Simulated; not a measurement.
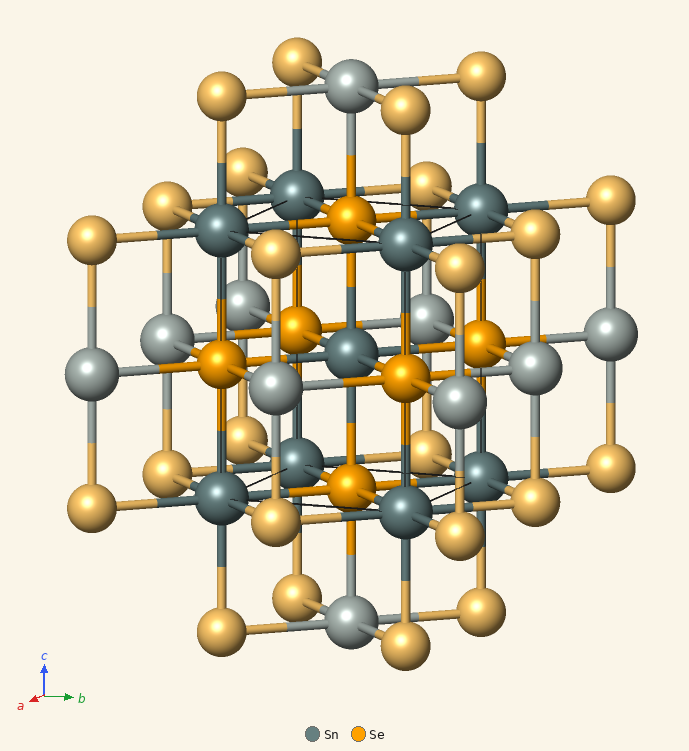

This ball-and-stick model is shown slightly off an axis. The conventional unit cell is drawn as a box. Atoms just outside the outline that bond to atoms inside are added, in fainter colours.

SnSe, space group I4/mmm (No. 139), a = 4.246 Å, b = 4.246 Å, c = 5.820 Å, α = 90.00°, β = 90.00°, γ = 90.00°. The structure comes from a structure type filled with these elements by a generator (whether the compound takes this form wasn't checked). The cell was then strained or its atoms displaced on purpose. It went into a calculation with the program.

This one geometry was computed with an electronic-structure code (DFT, plane waves, PAW) at three levels of theory: PBE, r2SCAN and HSE06. It was relaxed with r2SCAN and then strained.

Which level gives the highest pressure at this volume, and what does that say about its equilibrium volume?

Answer. Highest: PBE (3.3 GPa), which points to the largest equilibrium volume. Lowest, with the smallest volume: HSE06 (1.7 GPa). Levels within 0.5 GPa of each other can't be told apart.

How does the band gap change with the level of theory?

Answer. HSE06: a gap of 0.09 eV, direct; r2SCAN: a gap of 0.11 eV, direct; PBE: a gap of 0.25 eV, direct.

Collect the results in a table.

Answer.
| level | cutoff (eV) | k-mesh of the run's cell | gap (eV) | pressure (GPa) |
| --- | --- | --- | --- | --- |
| PBE | 420 | 8×8×8 | 0.25 | 3.3 |
| r2SCAN | 500 | 8×8×8 | 0.11 | 2.3 |
| HSE06 | 420 | 6×6×6 | 0.09 | 1.7 |

Gaps are taken on the k-mesh, the band path or extra points of each run.

Wall times with 2 atoms in the input: PBE single point, 1 s; r2SCAN single point, 2.4 s; HSE06 single point, 41 s. They ran on 4 threads (processor not recorded). This isn't a like-for-like benchmark. The program was a development build.
